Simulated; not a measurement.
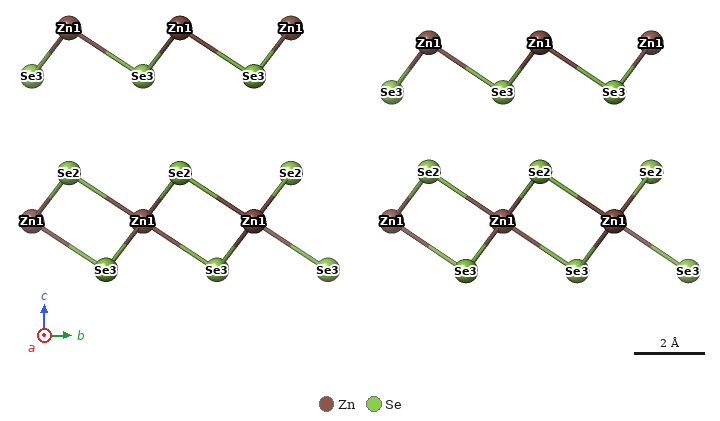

Two geometries of crystalline ZnSe₂ (built on the cadmium chloride_166 type) (coarse preliminary run), drawn at one scale. One is the start of a relaxation, the other its converged end. Style: ball-and-stick. Shown: the atoms within 5.8 Å of the atom that moves most (axes of the conventional cell (3 times the calculation's cell)), along the a axis. Lengths and directions refer to the drawn axes.

Level of theory: DFT r2SCAN, scalar-relativistic, plane waves, PAW. (plane-wave cutoff 500 eV; k-point mesh 6 × 6 × 6; occupations gaussian; smearing width 0.1 eV; no spin polarisation; cell and atoms relaxed; force threshold 0.04 eV/Å; at most 70 steps)

### Which of the two is the end point?

The right one is the relaxed one. Case: cadmium chloride type (R-3m, No. 166). The energy falls by 50.0 meV per atom in 3 accepted moves (5 points after the start). Largest force component: 0.47 eV/Å at the start, 0.00095 eV/Å at the end. The pressure goes from −0.88 to 0.01 GPa. The line search rejected the trial step at point 2 of the run, counted from 0. At 1 point the geometry stayed and the basis and grid were re-selected for the new cell (energy shift of 0.1 meV per atom at most each time). The largest moves relative to the cell, 0.14 Å, are those of Se2 and Se3. Se2 goes along +c. Zn stays in place. The drawn cell changes as follows: a = b 3.694 → 3.702 Å (+0.2 %), c 16.735 → 15.458 Å (−7.6 %); the volume changes by −7.2 %. Some distances before and after: Se2–Se3 3.511 → 3.133 Å, Zn1–Se2 2.548 → 2.572 Å. The space group stays R-3m (No. 166).

Limits of the set-up: without a dispersion correction the spacing of layers or molecules that only dispersion holds together is unreliable.

The r2SCAN cell relaxation behind this (3 atoms in its input) needed 59 s of wall time on one thread of Arm Neoverse V2, with a peak memory of 0.55 GiB. The command was `dft run input.yaml --threads 1 --pin off --max-ram 3072MiB --backend cpu --events-out ev --progress --plain --runs-dir out`. The host was shared with other jobs. The program was a development build.
